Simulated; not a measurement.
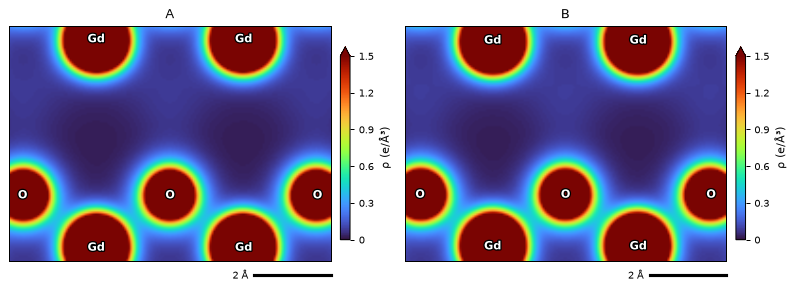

GdO. The valence electron density of two cells that differ in size, on the (011̄) plane of each (indices in the axes of the calculation cell), at one length scale and on one colour scale: A has 20.3 Å³ an atom and B 19.5.

Theory: DFT PBE, spin-orbit coupling, plane waves, PAW.

In a PAW calculation such maps are meaningful between the atoms, not at the nuclei.

### What changes from the larger cell to the smaller?

From the larger cell to the smaller, the shortest Gd–O contact goes from 2.36 to 2.33 Å, and the density at its midpoint from 0.42 to 0.46 e/Å³; the pressure goes from −3.4 to 0.0 GPa.

Time and hardware: of two timed runs behind this (inputs of 2 atoms), the shorter needed 27 s of wall time and the longer 45 s, on 4 threads of AMD EPYC 9R45 (Zen 5). The hosts were shared, and the program was a development build.
